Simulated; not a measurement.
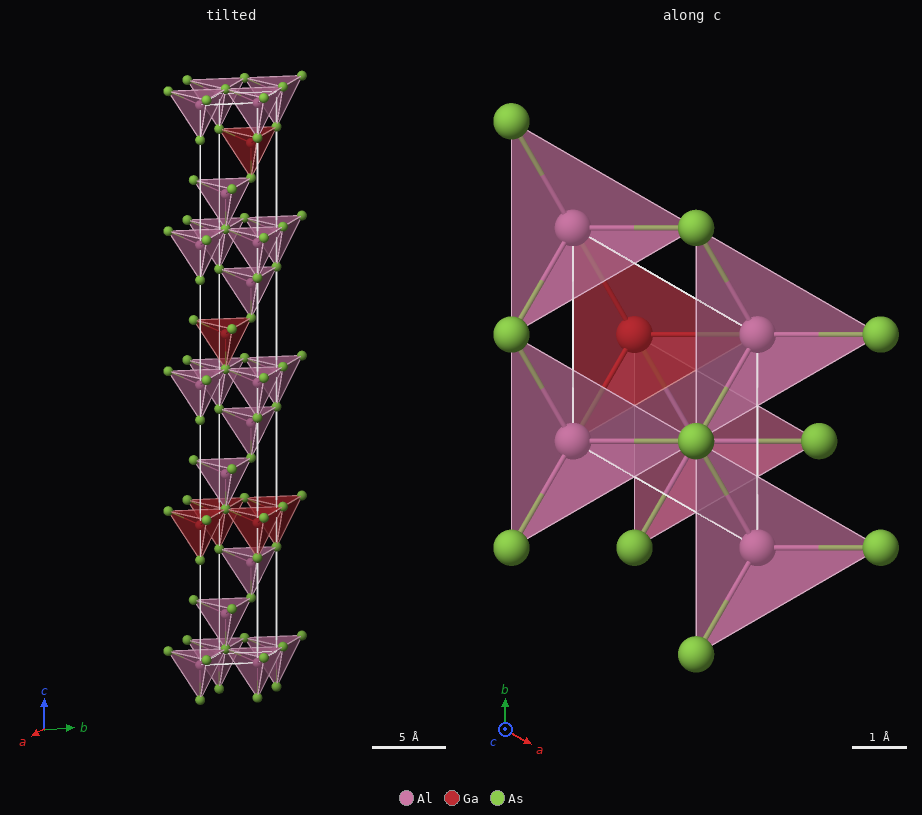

A polyhedral rendering, viewed slightly off an axis and along the c axis. The edges of the conventional unit cell are marked. Some atoms of the next cells are drawn as well.

Al$_{3}$GaAs$_{4}$, space group R3m (No. 160), a = 4.015 Å, b = 4.015 Å, c = 39.295 Å, α = 90.00°, β = 90.00°, γ = 120.00°. It goes back to a structure type filled with these elements by a generator (whether the compound takes this form wasn't checked). Earlier steps of the study, as a rule a relaxation of our own, may have changed the cell and positions, so they can lie some per cent off the listed ones. It was run through an electronic-structure code as a DFT input.

This one geometry was computed with an electronic-structure code (DFT, plane waves, PAW) at five levels of theory: PBE, PBE with spin-orbit coupling, PBE0, HSE06 and r2SCAN. It was relaxed beforehand with r2SCAN.

Which level gives the highest pressure at this volume, and what does that say about its equilibrium volume?

Answer. Highest: PBE (2.1 GPa) and PBE with spin-orbit coupling (2.1 GPa), which points to the largest equilibrium volume. Lowest, with the smallest volume: PBE0 (0.3 GPa), HSE06 (0.4 GPa) and r2SCAN (0.0 GPa). Levels within 0.5 GPa of each other can't be told apart.

How does the band gap change with the level of theory?

Answer. PBE with spin-orbit coupling: a gap of 1.13 eV, direct; PBE: a gap of 1.23 eV, direct; r2SCAN: a gap of 1.70 eV, direct; HSE06: a gap of 2.04 eV, indirect; PBE0: a gap of 2.69 eV, indirect.

Collect the results in a table.

Answer.
| level | cutoff (eV) | k-mesh of the run's cell | gap (eV) | pressure (GPa) |
| --- | --- | --- | --- | --- |
| PBE | 420 | 8×8×8 | 1.23 | 2.1 |
| PBE with spin-orbit coupling | 420 | 8×8×8 | 1.13 | 2.1 |
| PBE0 | 420 | 4×4×4 | 2.69 | 0.3 |
| HSE06 | 420 | 4×4×4 | 2.04 | 0.4 |
| r2SCAN | 500 | 8×8×8 | 1.70 | 0.0 |

Gaps are taken on the k-mesh, the band path or extra points of each run.

Run times: 5 timed runs behind this (inputs of 8 atoms) took 23 s to 4.4 min of wall time each (median 2.7 min), on 4 threads of Arm Neoverse V2. For example: PBE band structure, 23 s; r2SCAN single point, 47 s; PBE0 single point, 4.2 min; HSE06 single point, 4.4 min. Launch command: `dft run input.yaml --threads 4 --pin off --max-ram 6451MiB --backend cpu --events-out ev --progress --plain --runs-dir out`. Each time covers all that its run computed. The hosts were shared, and the program was a development build.
